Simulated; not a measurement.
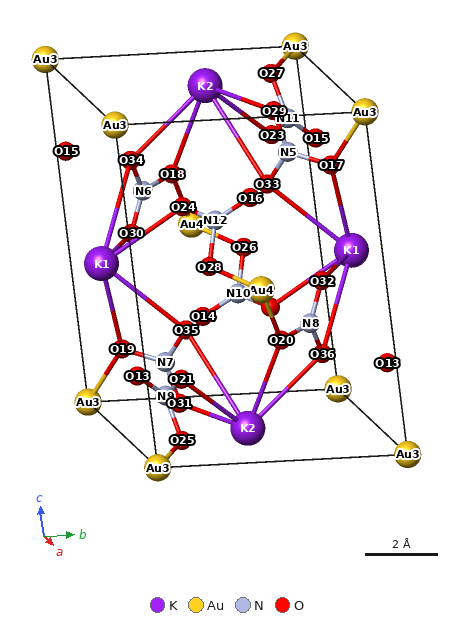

Figure 1. The structure (ball-and-stick view of the cell of the calculation, seen slightly off an axis; atoms are numbered from 1 in the order of the input).

Field-gradient calculation, with input and output: KAuN$_{4}$O$_{12}$ (part 1 of 2)

The run: field-gradient calculation of KAuN$_{4}$O$_{12}$ (P2₁/c, 36 atoms in the cell). Method and program: DFT, PBE, plane waves, PAW, no spin polarisation.

Some settings of this run were made unusual or wrong on purpose. Figures and captions count atoms from 1; the log counts them from 0 in places.

### The input
```yaml
crystal:
  lattice:
    - [8.3813724293, 0.0, 0.0]
    - [0.0, 7.14, 0.0]
    - [-5.1438415681, 0.0, 8.6222093411]
  atoms:
    - { symbol: K, position: [0.5, 0.0, 0.5] }
    - { symbol: K, position: [0.5, 0.5, 0.0] }
    - { symbol: Au, position: [0.0, 0.0, 0.0] }
    - { symbol: Au, position: [0.0, 0.5, 0.5] }
    - { symbol: "N", position: [0.6958760589, 0.7476414716, 0.8343546207] }
    - { symbol: "N", position: [0.3041239411, 0.2476414716, 0.6656453793] }
    - { symbol: "N", position: [0.3041239411, 0.2523585284, 0.1656453793] }
    - { symbol: "N", position: [0.6958760589, 0.7523585284, 0.3343546207] }
    - { symbol: "N", position: [0.829306262, 0.1080805888, 0.1737615401] }
    - { symbol: "N", position: [0.170693738, 0.6080805888, 0.3262384599] }
    - { symbol: "N", position: [0.170693738, 0.8919194112, 0.8262384599] }
    - { symbol: "N", position: [0.829306262, 0.3919194112, 0.6737615401] }
    - { symbol: O, position: [0.9295719138, 0.9813542738, 0.2550070764] }
    - { symbol: O, position: [0.0704280862, 0.4813542738, 0.2449929236] }
    - { symbol: O, position: [0.0704280862, 0.0186457262, 0.7449929236] }
    - { symbol: O, position: [0.9295719138, 0.5186457262, 0.7550070764] }
    - { symbol: O, position: [0.7794781208, 0.8925541767, 0.8067566931] }
    - { symbol: O, position: [0.2205218792, 0.3925541767, 0.6932433069] }
    - { symbol: O, position: [0.2205218792, 0.1074458233, 0.1932433069] }
    - { symbol: O, position: [0.7794781208, 0.6074458233, 0.3067566931] }
    - { symbol: O, position: [0.7256363129, 0.2049678396, 0.19780227] }
    - { symbol: O, position: [0.2743636871, 0.7049678396, 0.30219773] }
    - { symbol: O, position: [0.2743636871, 0.7950321604, 0.80219773] }
    - { symbol: O, position: [0.7256363129, 0.2950321604, 0.69780227] }
    - { symbol: O, position: [0.8252694744, 0.1525835083, 0.0401449061] }
    - { symbol: O, position: [0.1747305256, 0.6525835083, 0.4598550939] }
    - { symbol: O, position: [0.1747305256, 0.8474164917, 0.9598550939] }
    - { symbol: O, position: [0.8252694744, 0.3474164917, 0.5401449061] }
    - { symbol: O, position: [0.7578502466, 0.6966299201, 0.9687448662] }
    - { symbol: O, position: [0.2421497534, 0.1966299201, 0.5312551338] }
    - { symbol: O, position: [0.2421497534, 0.3033700799, 0.0312551338] }
    - { symbol: O, position: [0.7578502466, 0.8033700799, 0.4687448662] }
    - { symbol: O, position: [0.5626729343, 0.6821415677, 0.7177325781] }
    - { symbol: O, position: [0.4373270657, 0.1821415677, 0.7822674219] }
    - { symbol: O, position: [0.4373270657, 0.3178584323, 0.2822674219] }
    - { symbol: O, position: [0.5626729343, 0.8178584323, 0.2177325781] }
kpoints:
  mp_grid: { grid: [3, 2, 4] }
scf:
  occupations: { method: fermi_dirac, width: 0.02 }
  max_iter: 50
hamiltonian:
  xc: pbe
  pseudopotentials: { kind: paw }
output:
  forces: true
  stress: true
  populations: true
  efg:
    quadrupole_moments_barn: { K: 0.0603, Au: 0.547, "N": 0.02044, O: -0.02558 }
    contact_densities: true
```

Launched with:
```bash
dft run input.yaml --threads 4 --pin off --max-ram 8192MiB --backend cpu --events-out ev --progress --plain --runs-dir out
```

### The program's output
```
Au: output.efg is read without spin–orbit coupling, which moves field gradients at and beside such atoms by some per cent and up to a factor of two; PAW files take it under magnetization.noncollinear and magnetization.spin_orbit
Engine: dft, x86_64-unknown-linux-gnu
Pseudopotentials: kind: paw
Pseudopotential: K, paw, valence charge 9, recommended cutoff 420 eV (normal), K.paw
Pseudopotential: Au, paw, valence charge 19, recommended cutoff 420 eV (normal), Au.paw
Pseudopotential: N, paw, valence charge 5, recommended cutoff 420 eV (normal), N.paw
Pseudopotential: O, paw, valence charge 6, recommended cutoff 420 eV (normal), O.paw
Functional definition: PBE
  parameter kappa = 0.804
  parameter beta = 0.06672455060314922
  exchange = pbe_x(kappa = kappa, mu = beta*pi^2/3)
  correlation = pbe_c(beta = beta)
Crystal: 36 atoms, lattice volume = 515.979 Å³
Basis set: ecut = 420 eV, 10087 PW (Γ), exchange–correlation on 120×96×144 points (8 copies of the dense FFT grid, shifted against one another)
Bands: 156, of which v1, the nominal top of the filled ones, is band 120 counted from 1 (119 counted from 0)
Symmetry: 4 space group operations
Space group: P21/c (ITA 14), of the structure as read, at distance tolerance 8.0e-5 Å
k-points: 14 of 24
Non-local potential: K, projectors of the file, l = 0: 3, l = 1: 2, l = 2: 2
Non-local potential: Au, projectors of the file, l = 0: 3, l = 1: 2, l = 2: 2, l = 3: 1
Non-local potential: N, projectors of the file, l = 0: 2, l = 1: 2, l = 2: 1
Non-local potential: O, projectors of the file, l = 0: 2, l = 1: 2, l = 2: 1
PAW form: soft (Blöchl's): semilocal exchange-correlation on the pseudo side does not see the compensation charge
PAW one-centre angular grid: K, 110 points (default); XC on 64 Gauss nodes
PAW one-centre angular grid: Au, 590 points (default); XC on 64 Gauss nodes
PAW one-centre angular grid: N, 110 points (default); XC on 64 Gauss nodes
PAW one-centre angular grid: O, 110 points (default); XC on 64 Gauss nodes
Initial density: superposition of atomic densities (neutral atoms: chi_scale 0, normalization atom), corrected by the library's trained network
Initial wavefunctions: pseudopotential atomic-orbital guess
Functional: x = pbe(κ = 0.804, μ = 0.2195149727645171), c = pbe(β = 0.06672455060314922)
SCF iter   1: F=—  HF=-46022.273077 eV  |F-HF|=—  |Δ(HF+E_count)|=         —  Δρ=5.05e-3  dr2=1.17e-1  ethr=1.77e-3  ⟨swp⟩=6.0  Hψ=9267  notcnv=0  defer=141
preconditioner: auto → Resta (q_TF=auto, 2.402 Å⁻¹)  ε∞=3.3  [insulator: Δε(μ)=2.336 eV  Ē_g=16.216 eV  σ=0.020 eV  W_gap=1.00  n_scr=124 (ndim 8)  ℏωp=24.5 eV  f_vac=0.226  D(μ)=0.00/eV (n_scr^D=0)  ε∞_Penn≈3.3]
SCF iter   2: F=—  HF=-46022.258526 eV  |F-HF|=—  |Δ(HF+E_count)|=   1.46e-2  Δρ=2.79e-3  dr2=1.98e-2  ethr=4.88e-5  ⟨swp⟩=2.0  Hψ=3720  notcnv=0  defer=419
SCF iter   3: F=—  HF=-46022.259050 eV  |F-HF|=—  |Δ(HF+E_count)|=   5.24e-4  Δρ=1.15e-3  dr2=5.85e-3  ethr=8.23e-6  ⟨swp⟩=2.5  Hψ=3232  notcnv=0  defer=419
SCF iter   4: F=—  HF=-46022.259551 eV  |F-HF|=—  |Δ(HF+E_count)|=   5.01e-4  Δρ=4.10e-4  dr2=8.71e-4  ethr=2.44e-6  ⟨swp⟩=2.0  Hψ=2814  notcnv=0  defer=419
SCF iter   5: F=—  HF=-46022.259491 eV  |F-HF|=—  |Δ(HF+E_count)|=   5.91e-5  Δρ=1.76e-4  dr2=1.63e-4  ethr=3.63e-7  ⟨swp⟩=2.0  Hψ=3249  notcnv=0  defer=419
SCF iter   6: F=—  HF=-46022.259512 eV  |F-HF|=—  |Δ(HF+E_count)|=   2.11e-5  Δρ=7.36e-5  dr2=2.83e-5  ethr=6.78e-8  ⟨swp⟩=2.0  Hψ=2997  notcnv=0  defer=419
SCF iter   7: F=—  HF=-46022.259978 eV  |F-HF|=—  |Δ(HF+E_count)|=   4.65e-4  Δρ=4.98e-5  dr2=1.30e-5  ethr=1.18e-8  ⟨swp⟩=2.0  Hψ=3668  notcnv=0  defer=419
SCF iter   8: F=—  HF=-46022.259977 eV  |F-HF|=—  |Δ(HF+E_count)|=   5.67e-7  Δρ=1.51e-5  dr2=8.59e-7  ethr=5.42e-9  ⟨swp⟩=2.0  Hψ=3137  notcnv=0  defer=419
SCF iter   9: F=—  HF=-46022.259977 eV  |F-HF|=—  |Δ(HF+E_count)|=   4.65e-7  Δρ=7.80e-6  dr2=2.84e-7  ethr=3.58e-10  ⟨swp⟩=2.0  Hψ=3249  notcnv=0  defer=419
SCF iter  10: F=-46022.259978 eV  HF=-46022.259978 eV  |F-HF|=8.79e-9  |Δ(HF+E_count)|=   5.36e-8  Δρ=2.01e-6  dr2=2.05e-8  ethr=4.17e-11  ⟨swp⟩=15.6  Hψ=12511  notcnv=0
SCF 1 converged in 10 iterations: F = -46022.259978 eV  dr2 = 2.05e-8
  greatest PAW one-centre occupation: 1.000 electrons in one spin orbital (limit 2), on the Au atom at site 3 (counted from 0), in its partial waves of l = 0
```

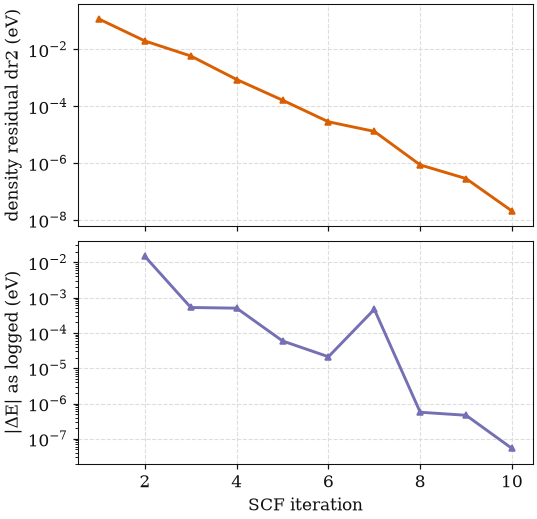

Figure 2. Convergence of the self-consistent field: density residual dr2 and size of the energy change against the SCF iteration. The residual falls at every step.

```
SCF converged after 10 iterations
Free energy (F): -46022.259978 eV
Harris-Foulkes:  -46022.259978 eV  (|F-HF|=8.79e-9)
Internal energy: -46022.259978 eV  (E = F + TS)
E sigma→0 (E₀):  -46022.259978 eV
Fermi energy:    2.716378 eV
--- Per-component energies (eV) ---
  E_band       = -2678.248685
  E_kinetic    = 6930.272256
  E_local      = -24080.233762  (includes V_loc(G=0)·N_el)
  E_nonlocal   = 1694.221609
  E_hartree    = 9126.786550
  E_xc         = -2939.777734
  E_vxc        = -3699.057916  (∫ρ·V_xc dr)
  E_paw        = -25777.786686  (= ΣΔE_a)
  E_vpaw       = -1777.083175  (= ΣTr[D̂ρ^β])
  E_aug_tail   = 0.061859  (compensation charges beyond the density's cutoff)
  E_ewald      = -10975.804070
  E_smearing   = -0.000000  (= −TS)
  E_closure    = -0.000000  (closes the sum)
  Σ components = -46022.259978   (vs F -46022.259978, Δ=0.00e0)
--- Forces (eV/Å), atoms counted from 1 ---
  atom   1  K      0.00000000    -0.00000000     0.00000000
  atom   2  K      0.00000000     0.00000000     0.00000000
  atom   3  Au     0.00000000     0.00000000    -0.00000000
  atom   4  Au    -0.00000000     0.00000000     0.00000000
  atom   5  N      0.01454053    -0.01091371    -0.00692364
  atom   6  N     -0.01454053    -0.01091371     0.00692364
  atom   7  N     -0.01454053     0.01091371     0.00692364
  atom   8  N      0.01454053     0.01091371    -0.00692364
  atom   9  N     -0.00330866     0.00060095    -0.00509299
  atom  10  N      0.00330866     0.00060095     0.00509299
  atom  11  N      0.00330866    -0.00060095     0.00509299
  atom  12  N     -0.00330866    -0.00060095    -0.00509299
  atom  13  O      0.00460337    -0.00202451     0.00174896
  atom  14  O     -0.00460337    -0.00202451    -0.00174896
  atom  15  O     -0.00460337     0.00202451    -0.00174896
  atom  16  O      0.00460337     0.00202451     0.00174896
  atom  17  O     -0.00559331    -0.00036030     0.00121789
  atom  18  O      0.00559331    -0.00036030    -0.00121789
  atom  19  O      0.00559331     0.00036030    -0.00121789
  atom  20  O     -0.00559331     0.00036030     0.00121789
  atom  21  O     -0.00036050     0.00284537    -0.00270324
  atom  22  O      0.00036050     0.00284537     0.00270324
  atom  23  O      0.00036050    -0.00284537     0.00270324
  atom  24  O     -0.00036050    -0.00284537    -0.00270324
  atom  25  O     -0.00152169    -0.00118109     0.00610460
  atom  26  O      0.00152169    -0.00118109    -0.00610460
  atom  27  O      0.00152169     0.00118109    -0.00610460
  atom  28  O     -0.00152169     0.00118109     0.00610460
  atom  29  O     -0.00532920     0.00416519     0.00256485
  atom  30  O      0.00532920     0.00416519    -0.00256485
  atom  31  O      0.00532920    -0.00416519    -0.00256485
  atom  32  O     -0.00532920    -0.00416519     0.00256485
  atom  33  O     -0.00331654     0.00705188     0.00225729
  atom  34  O      0.00331654     0.00705188    -0.00225729
  atom  35  O      0.00331654    -0.00705188    -0.00225729
  atom  36  O     -0.00331654    -0.00705188     0.00225729
  max |Σ_I F_I| component: 1.30e-18 eV/Å
--- Stress (GPa, compression-positive) ---
        1.814989      -0.000000       0.033269
       -0.000000       1.631208       0.000000
        0.033268       0.000000       1.712340
  P = ⅓ Tr σ = 1.7195 GPa (17.195 kbar)
--- PAW observables at the nuclei: V_zz in 10²¹ V/m², potentials from the cell's mean, atoms counted from 1 ---
  atom   1  K  V_zz =    +1.161466   η = 0.7249   by run symmetry: allowed   C_q = +1.6935 MHz
            electrostatic potential = -2063.393152 V   contact ρ = 34766.386797 e/Å³
  atom   2  K  V_zz =    +1.161466   η = 0.7249   by run symmetry: allowed   C_q = +1.6935 MHz
            electrostatic potential = -2063.393152 V   contact ρ = 34766.386797 e/Å³
  atom   3  Au V_zz =    -6.509239   η = 0.5306   by run symmetry: allowed   C_q = -86.0938 MHz
            electrostatic potential = -16440.327915 V   contact ρ = 13078543.793767 e/Å³
  atom   4  Au V_zz =    -6.509239   η = 0.5306   by run symmetry: allowed   C_q = -86.0938 MHz
            electrostatic potential = -16440.327915 V   contact ρ = 13078543.793767 e/Å³
  atom   5  N  V_zz =    +1.791279   η = 0.7553   by run symmetry: allowed   C_q = +0.8853 MHz
            electrostatic potential = -501.848070 V   contact ρ = 1413.144783 e/Å³
  atom   6  N  V_zz =    +1.791279   η = 0.7553   by run symmetry: allowed   C_q = +0.8853 MHz
            electrostatic potential = -501.848070 V   contact ρ = 1413.144783 e/Å³
  atom   7  N  V_zz =    +1.791279   η = 0.7553   by run symmetry: allowed   C_q = +0.8853 MHz
            electrostatic potential = -501.848070 V   contact ρ = 1413.144783 e/Å³
  atom   8  N  V_zz =    +1.791279   η = 0.7553   by run symmetry: allowed   C_q = +0.8853 MHz
            electrostatic potential = -501.848070 V   contact ρ = 1413.144783 e/Å³
  atom   9  N  V_zz =    +1.788390   η = 0.7688   by run symmetry: allowed   C_q = +0.8839 MHz
            electrostatic potential = -502.061384 V   contact ρ = 1413.140689 e/Å³
  atom  10  N  V_zz =    +1.788390   η = 0.7688   by run symmetry: allowed   C_q = +0.8839 MHz
            electrostatic potential = -502.061384 V   contact ρ = 1413.140689 e/Å³
  atom  11  N  V_zz =    +1.788390   η = 0.7688   by run symmetry: allowed   C_q = +0.8839 MHz
            electrostatic potential = -502.061384 V   contact ρ = 1413.140689 e/Å³
  atom  12  N  V_zz =    +1.788390   η = 0.7688   by run symmetry: allowed   C_q = +0.8839 MHz
            electrostatic potential = -502.061384 V   contact ρ = 1413.140689 e/Å³
  atom  13  O  V_zz =   -19.735565   η = 0.9351   by run symmetry: allowed   C_q = +12.2069 MHz
            electrostatic potential = -616.716114 V   contact ρ = 2160.577167 e/Å³
  atom  14  O  V_zz =   -19.735565   η = 0.9351   by run symmetry: allowed   C_q = +12.2069 MHz
            electrostatic potential = -616.716114 V   contact ρ = 2160.577167 e/Å³
  atom  15  O  V_zz =   -19.735565   η = 0.9351   by run symmetry: allowed   C_q = +12.2069 MHz
            electrostatic potential = -616.716114 V   contact ρ = 2160.577167 e/Å³
  atom  16  O  V_zz =   -19.735565   η = 0.9351   by run symmetry: allowed   C_q = +12.2069 MHz
            electrostatic potential = -616.716114 V   contact ρ = 2160.577167 e/Å³
  atom  17  O  V_zz =   +20.564075   η = 0.4766   by run symmetry: allowed   C_q = -12.7193 MHz
            electrostatic potential = -615.770951 V   contact ρ = 2161.113280 e/Å³
  atom  18  O  V_zz =   +20.564075   η = 0.4766   by run symmetry: allowed   C_q = -12.7193 MHz
            electrostatic potential = -615.770951 V   contact ρ = 2161.113280 e/Å³
  atom  19  O  V_zz =   +20.564075   η = 0.4766   by run symmetry: allowed   C_q = -12.7193 MHz
            electrostatic potential = -615.770951 V   contact ρ = 2161.113280 e/Å³
  atom  20  O  V_zz =   +20.564075   η = 0.4766   by run symmetry: allowed   C_q = -12.7193 MHz
            electrostatic potential = -615.770951 V   contact ρ = 2161.113280 e/Å³
  atom  21  O  V_zz =   +19.554966   η = 0.9071   by run symmetry: allowed   C_q = -12.0952 MHz
            electrostatic potential = -616.698985 V   contact ρ = 2160.305568 e/Å³
  atom  22  O  V_zz =   +19.554966   η = 0.9071   by run symmetry: allowed   C_q = -12.0952 MHz
            electrostatic potential = -616.698985 V   contact ρ = 2160.305568 e/Å³
  atom  23  O  V_zz =   +19.554966   η = 0.9071   by run symmetry: allowed   C_q = -12.0952 MHz
            electrostatic potential = -616.698985 V   contact ρ = 2160.305568 e/Å³
  atom  24  O  V_zz =   +19.554966   η = 0.9071   by run symmetry: allowed   C_q = -12.0952 MHz
            electrostatic potential = -616.698985 V   contact ρ = 2160.305568 e/Å³
  atom  25  O  V_zz =   +20.427940   η = 0.5131   by run symmetry: allowed   C_q = -12.6351 MHz
            electrostatic potential = -615.988648 V   contact ρ = 2161.612977 e/Å³
  atom  26  O  V_zz =   +20.427940   η = 0.5131   by run symmetry: allowed   C_q = -12.6351 MHz
            electrostatic potential = -615.988648 V   contact ρ = 2161.612977 e/Å³
  atom  27  O  V_zz =   +20.427940   η = 0.5131   by run symmetry: allowed   C_q = -12.6351 MHz
            electrostatic potential = -615.988648 V   contact ρ = 2161.612977 e/Å³
  atom  28  O  V_zz =   +20.427940   η = 0.5131   by run symmetry: allowed   C_q = -12.6351 MHz
            electrostatic potential = -615.988648 V   contact ρ = 2161.612977 e/Å³
  atom  29  O  V_zz =   +19.487924   η = 0.9741   by run symmetry: allowed   C_q = -12.0537 MHz
```

Cost: the run behind this (36 atoms in its input) took 30 s of wall time on 4 threads of AMD EPYC 7R43 (Zen 3), with a peak memory of 2.4 GiB. The host was shared with other jobs. The program was a development build.
